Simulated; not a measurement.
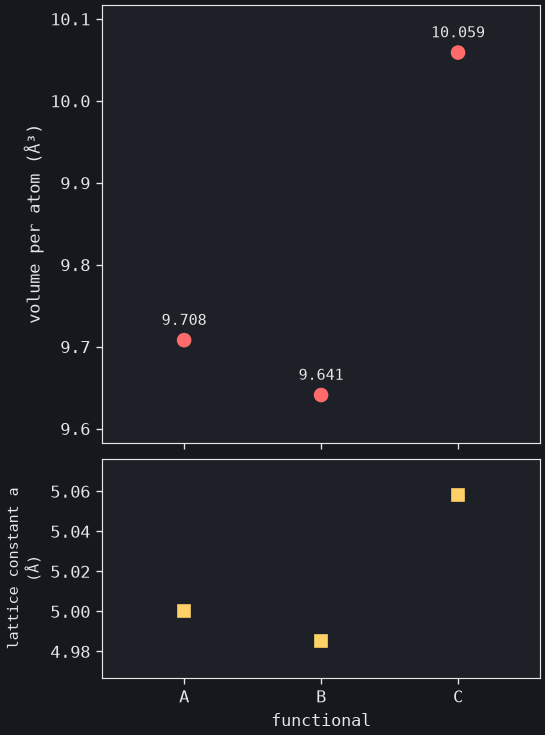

The figure shows the volume per atom by functional, with the lattice constant a below, for Ga₂O₃. The labels are replaced by letters. In alphabetical order the cases are: PBE; PBEsol; r2SCAN.

How it was computed, with an electronic-structure code: relaxed lattice of one prototype by several density functionals, zero stress, symmetry kept, spin-unpolarised plane waves.

```tsv
setting	value
prototype	corundum host
atoms in cell	10
periodic directions	3
```

Which letter stands for which functional?

A: PBEsol (9.7 Å³); B: r2SCAN (9.6 Å³); C: PBE (10.1 Å³).

Timing: 3 timed runs behind this (inputs of 10 atoms) took 27 to 48 s of wall time each, on 2 threads of AMD EPYC 7R13 (Zen 3). The machines were shared, and the program was a development build.
